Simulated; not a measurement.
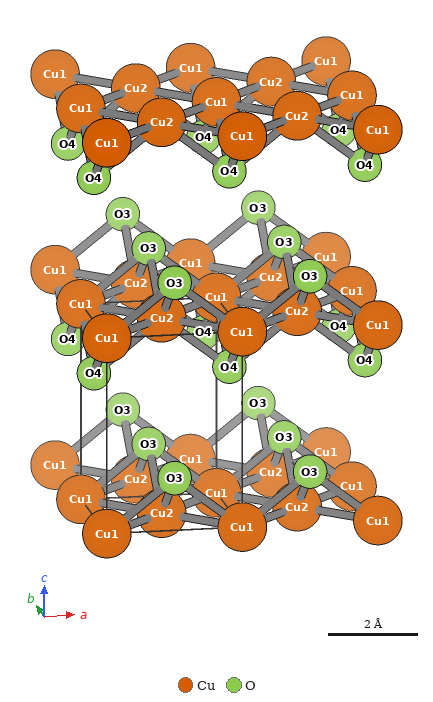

Fig. 1: The structure as given in the input (ball-and-stick view of the cell of the calculation, repeated 2 × 2 × 2, seen slightly off an axis; atoms are numbered from 1 in the order of the input). Near neighbours in the crystal (not all of them lie inside the picture): Cu has 4 Cu at 2.22 Å and 4 O at 1.99 Å; O has 4 Cu at 1.99 Å.

**CuO: a changed input and its effect**

System: CuO (P4/nmm, 4 atoms in the cell).
Method of run 1: Kohn-Sham DFT of a periodic cell, r2SCAN, built-in PAW, no spin polarisation.

The structure was built on a prototype by a generator; it need not be a known phase. Text and figures count atoms from 1; the logs count them from 0 in places.

Input file, run 1:
```yaml
crystal:
  lattice:
    - [3.1325781376, 0.0, 0.0]
    - [0.0, 3.1325781376, 0.0]
    - [0.0, 0.0, 4.5866926551]
  atoms:
    - { symbol: Cu, position: [0.0, 0.0, 0.0] }
    - { symbol: Cu, position: [0.5, 0.5, 0.0] }
    - { symbol: O, position: [0.5, 0.0, 0.267] }
    - { symbol: O, position: [0.0, 0.5, 0.733] }
hamiltonian:
  xc: r2scan
  pseudopotentials: { kind: paw }
kpoints:
  mp_grid: { grid: [8, 8, 6] }
scf:
  occupations: { method: fermi_dirac, width: 0.05 }
output:
  forces: true
  stress: true
  eigenvalues: true
  write_density: true
  write_potential: true
  elf: true
  volumetric_format: npy
```

Command:
```bash
dft run input.yaml --threads 2 --pin off --max-ram 5632MiB --backend cpu --events-out ev --progress --plain --runs-dir out
```

Hardware: 2 threads of Arm Neoverse V1, 24 GiB of memory available, shared host.

Output, shortened to warnings, some set-up lines, iterations and results (run 1):
```
Basis set: ecut = 500 eV, 1141 PW (Γ), exchange–correlation on 96×96×144 points (64 copies of the dense FFT grid, shifted against one another)
Symmetry: 16 space group operations
k-points: 60 of 384
Initial density: superposition of atomic densities (neutral atoms: chi_scale 0, normalization atom), corrected by the library's trained network
[...]
SCF iter   1: F=—  HF=-14393.242759 eV  |F-HF|=—  |Δ(HF+E_count)|=         —  Δρ=4.13e-2  dr2=4.30e-1  dr2_τ=4.94e-2  ethr=1.77e-3  ⟨swp⟩=6.1  Hψ=7125  notcnv=0
SCF iter   2: F=—  HF=-14393.268044 eV  |F-HF|=—  |Δ(HF+E_count)|=   2.53e-2  Δρ=2.01e-2  dr2=2.05e-1  dr2_τ=6.10e-3  ethr=8.59e-4  ⟨swp⟩=2.7  Hψ=3633  notcnv=0
SCF iter   3: F=—  HF=-14393.259379 eV  |F-HF|=—  |Δ(HF+E_count)|=   8.67e-3  Δρ=3.06e-2  dr2=3.07e-1  dr2_τ=2.37e-3  ethr=4.10e-4  ⟨swp⟩=2.4  Hψ=3459  notcnv=0
SCF iter   4: F=—  HF=-14393.242202 eV  |F-HF|=—  |Δ(HF+E_count)|=   1.72e-2  Δρ=2.54e-2  dr2=2.20e-1  dr2_τ=1.78e-3  ethr=4.10e-4  ⟨swp⟩=1.1  Hψ=2288  notcnv=0
SCF iter   5: F=—  HF=-14393.203133 eV  |F-HF|=—  |Δ(HF+E_count)|=   3.91e-2  Δρ=4.28e-3  dr2=4.37e-3  dr2_τ=1.44e-4  ethr=4.10e-4  ⟨swp⟩=2.2  Hψ=2690  notcnv=0
SCF iter   6: F=—  HF=-14393.202790 eV  |F-HF|=—  |Δ(HF+E_count)|=   3.43e-4  Δρ=1.15e-3  dr2=2.95e-4  dr2_τ=3.49e-5  ethr=8.75e-6  ⟨swp⟩=2.7  Hψ=3511  notcnv=0
SCF iter   7: F=—  HF=-14393.203065 eV  |F-HF|=—  |Δ(HF+E_count)|=   2.75e-4  Δρ=1.31e-4  dr2=6.79e-6  dr2_τ=7.77e-7  ethr=5.91e-7  ⟨swp⟩=2.0  Hψ=2822  notcnv=0
SCF iter   8: F=—  HF=-14393.203067 eV  |F-HF|=—  |Δ(HF+E_count)|=   1.98e-6  Δρ=3.11e-5  dr2=3.06e-7  dr2_τ=2.97e-8  ethr=1.36e-8  ⟨swp⟩=2.0  Hψ=2838  notcnv=0
SCF iter   9: F=-14393.203067 eV  HF=-14393.203067 eV  |F-HF|=2.49e-9  |Δ(HF+E_count)|=   2.51e-7  Δρ=5.47e-6  dr2=1.42e-8  dr2_τ=1.09e-9  ethr=2.00e-10  ⟨swp⟩=9.5  Hψ=12884  …
SCF 1 converged in 9 iterations: F = -14393.203067 eV  dr2 = 1.42e-8
SCF converged after 9 iterations
Free energy (F): -14393.203067 eV
Harris-Foulkes:  -14393.203067 eV  (|F-HF|=2.49e-9)
Internal energy: -14393.152290 eV  (E = F + TS)
E sigma→0 (E₀):  -14393.177679 eV
Entropy (-TS):   -0.050777 eV (-12.694 meV/atom)
Fermi energy:    9.080346 eV
--- Per-component energies (eV) ---
  E_band       = -1050.618953
  E_kinetic    = 944.739997
  E_local      = -12466.750889  (includes V_loc(G=0)·N_el)
  E_nonlocal   = 894.340511
  E_hartree    = 5528.726707
  E_xc         = -312.254622
  E_vxc        = -457.439562  (∫ρ·V_xc dr)
  E_paw        = -3675.235483  (= ΣΔE_a)
  E_vpaw       = -1054.240054  (= ΣTr[D̂ρ^β])
  E_aug_tail   = 0.002337  (compensation charges beyond the density's cutoff)
  E_vtau       = 31.262695  (kinetic-family band-sum trace: ∫τ·v_τ [+ j·A + Jᵃ·Aᵃ] dr)
  E_ewald      = -5306.054750
  E_core_change = -0.666098  (= ΣΔE_core)
  E_smearing   = -0.050777  (= −TS)
  E_closure    = 0.000000  (closes the sum)
  Σ components = -14393.203067   (vs F -14393.203067, Δ=0.00e0)
--- Forces (eV/Å), atoms counted from 1 ---
  atom   1  Cu     0.00000000     0.00000000    -0.00000000
  atom   2  Cu    -0.00000000     0.00000000     0.00000000
  atom   3  O      0.00000000     0.00000000    -0.94969415
  atom   4  O     -0.00000000     0.00000000     0.94969415
  max |Σ_I F_I| component: 1.11e-16 eV/Å
--- Stress (GPa, compression-positive) ---
       32.680281       0.000000      -0.000000
        0.000000      32.680281      -0.000000
       -0.000000      -0.000000     -11.198345
  P = ⅓ Tr σ = 18.0541 GPa (180.541 kbar)
```

The input of run 2 differs as follows (lines with − go, lines with + come):
```diff
-    - [3.1325781376, 0.0, 0.0]
-    - [0.0, 3.1325781376, 0.0]
-    - [0.0, 0.0, 4.5866926551]
+    - [3.2172831276, 0.0, 0.0]
+    - [0.0, 3.2172831276, 0.0]
+    - [0.0, 0.0, 4.7107169375]
```

Predict how the results change.

With the same functional and potentials, run 2 lies 61.8 meV per atom lower. The pressure goes from 18.05 to 4.05 GPa. The largest force goes from 0.950 to 1.895 eV/Å. The volume per atom goes from 11.25 to 12.19 Å³. The cell is scaled evenly with the atoms at fixed fractional positions, so −ΔP/Δ ln V estimates the bulk modulus midway between the two volumes: about 170 GPa. The number of SCF iterations is the same. The plane waves at Γ go from 1141 to 1237.

Output, shortened to warnings, some set-up lines, iterations and results (run 2):
```
Basis set: ecut = 500 eV, 1237 PW (Γ), exchange–correlation on 96×96×144 points (64 copies of the dense FFT grid, shifted against one another)
Symmetry: 16 space group operations
k-points: 60 of 384
Initial density: superposition of atomic densities (neutral atoms: chi_scale 0, normalization atom), corrected by the library's trained network
[...]
SCF iter   1: F=—  HF=-14393.492039 eV  |F-HF|=—  |Δ(HF+E_count)|=         —  Δρ=3.85e-2  dr2=4.01e-1  dr2_τ=4.03e-2  ethr=1.77e-3  ⟨swp⟩=6.0  Hψ=6986  notcnv=0
SCF iter   2: F=—  HF=-14393.509432 eV  |F-HF|=—  |Δ(HF+E_count)|=   1.74e-2  Δρ=1.85e-2  dr2=1.99e-1  dr2_τ=5.71e-3  ethr=8.02e-4  ⟨swp⟩=2.3  Hψ=3545  notcnv=0
SCF iter   3: F=—  HF=-14393.503124 eV  |F-HF|=—  |Δ(HF+E_count)|=   6.31e-3  Δρ=2.91e-2  dr2=3.03e-1  dr2_τ=2.19e-3  ethr=3.99e-4  ⟨swp⟩=2.1  Hψ=3442  notcnv=0
SCF iter   4: F=—  HF=-14393.490356 eV  |F-HF|=—  |Δ(HF+E_count)|=   1.28e-2  Δρ=2.53e-2  dr2=2.36e-1  dr2_τ=1.76e-3  ethr=3.99e-4  ⟨swp⟩=1.0  Hψ=2280  notcnv=0
SCF iter   5: F=—  HF=-14393.450138 eV  |F-HF|=—  |Δ(HF+E_count)|=   4.02e-2  Δρ=4.87e-3  dr2=6.04e-3  dr2_τ=2.01e-4  ethr=3.99e-4  ⟨swp⟩=2.2  Hψ=2710  notcnv=0
SCF iter   6: F=—  HF=-14393.449784 eV  |F-HF|=—  |Δ(HF+E_count)|=   3.54e-4  Δρ=1.40e-3  dr2=4.58e-4  dr2_τ=5.28e-5  ethr=1.21e-5  ⟨swp⟩=2.6  Hψ=3183  notcnv=0
SCF iter   7: F=—  HF=-14393.450200 eV  |F-HF|=—  |Δ(HF+E_count)|=   4.16e-4  Δρ=1.74e-4  dr2=1.03e-5  dr2_τ=1.04e-6  ethr=9.16e-7  ⟨swp⟩=2.0  Hψ=2830  notcnv=0
SCF iter   8: F=—  HF=-14393.450203 eV  |F-HF|=—  |Δ(HF+E_count)|=   2.76e-6  Δρ=2.87e-5  dr2=2.65e-7  dr2_τ=3.53e-8  ethr=2.06e-8  ⟨swp⟩=2.0  Hψ=2838  notcnv=0
SCF iter   9: F=-14393.450203 eV  HF=-14393.450203 eV  |F-HF|=6.84e-9  |Δ(HF+E_count)|=   3.81e-7  Δρ=6.48e-6  dr2=2.90e-8  dr2_τ=1.64e-9  ethr=2.00e-10  ⟨swp⟩=9.7  Hψ=12829  …
SCF 1 converged in 9 iterations: F = -14393.450203 eV  dr2 = 2.90e-8
SCF converged after 9 iterations
Free energy (F): -14393.450203 eV
Harris-Foulkes:  -14393.450203 eV  (|F-HF|=6.84e-9)
Internal energy: -14393.394763 eV  (E = F + TS)
E sigma→0 (E₀):  -14393.422483 eV
Entropy (-TS):   -0.055440 eV (-13.860 meV/atom)
Fermi energy:    7.753496 eV
--- Per-component energies (eV) ---
  E_band       = -1102.212387
  E_kinetic    = 940.262482
  E_local      = -12691.506400  (includes V_loc(G=0)·N_el)
  E_nonlocal   = 893.603434
  E_hartree    = 5617.219130
  E_xc         = -310.329069
  E_vxc        = -454.710510  (∫ρ·V_xc dr)
  E_paw        = -3675.623900  (= ΣΔE_a)
  E_vpaw       = -1055.516282  (= ΣTr[D̂ρ^β])
  E_aug_tail   = 0.002004  (compensation charges beyond the density's cutoff)
  E_vtau       = 31.195746  (kinetic-family band-sum trace: ∫τ·v_τ [+ j·A + Jᵃ·Aᵃ] dr)
  E_ewald      = -5166.356347
  E_core_change = -0.666098  (= ΣΔE_core)
  E_smearing   = -0.055440  (= −TS)
  E_closure    = -0.000000  (closes the sum)
  Σ components = -14393.450203   (vs F -14393.450203, Δ=0.00e0)
--- Forces (eV/Å), atoms counted from 1 ---
  atom   1  Cu     0.00000000     0.00000000     0.00000000
  atom   2  Cu     0.00000000     0.00000000     0.00000000
  atom   3  O      0.00000000     0.00000000    -1.89460141
  atom   4  O      0.00000000     0.00000000     1.89460141
  max |Σ_I F_I| component: 2.22e-16 eV/Å
--- Stress (GPa, compression-positive) ---
       15.456069       0.000000       0.000000
        0.000000      15.456069       0.000000
        0.000000       0.000000     -18.754168
  P = ⅓ Tr σ = 4.0527 GPa (40.527 kbar)
```

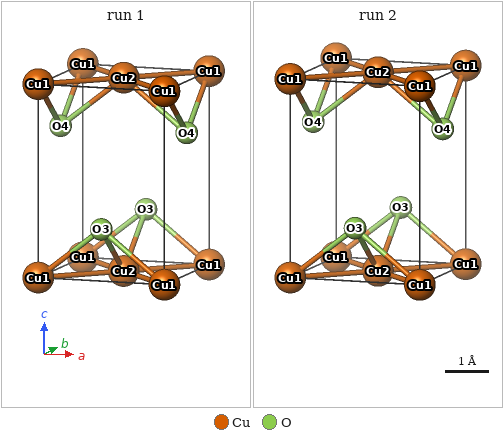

Fig. 2: The two input geometries at one scale (ball-and-stick view of the cell of the calculation, seen slightly off an axis). No atom moves by more than 0.005 Å relative to the cell. Cell: a = b 3.133 → 3.217 Å (+2.7 %), c 4.587 → 4.711 Å (+2.7 %). Volume +8.3 %. Among the contacts that change: Cu1–Cu2 2.215 → 2.275 Å, Cu1–O3 1.988 → 2.042 Å.

The two runs side by side:

| quantity | run 1 | run 2 |
| --- | --- | --- |
| outcome | converged | converged |
| free energy per atom (eV) | −3598.3008 | −3598.3626 |
| energy per atom, smearing taken to zero (eV) | −3598.2944 | −3598.3556 |
| gap on the mesh (eV) | 0.00 | 0.00 |
| pressure (GPa) | 18.05 | 4.05 |
| volume per atom (Å³) | 11.25 | 12.19 |
| largest force (eV/Å) | 0.950 | 1.895 |
| SCF iterations | 9 | 9 |
| irreducible k-points | 60 | 60 |
| plane waves at Γ | 1141 | 1237 |
| wall time (shared host) | 7.3 s | 7.6 s |

For both runs: The run has no spin polarisation, so a magnetic state may lie lower.
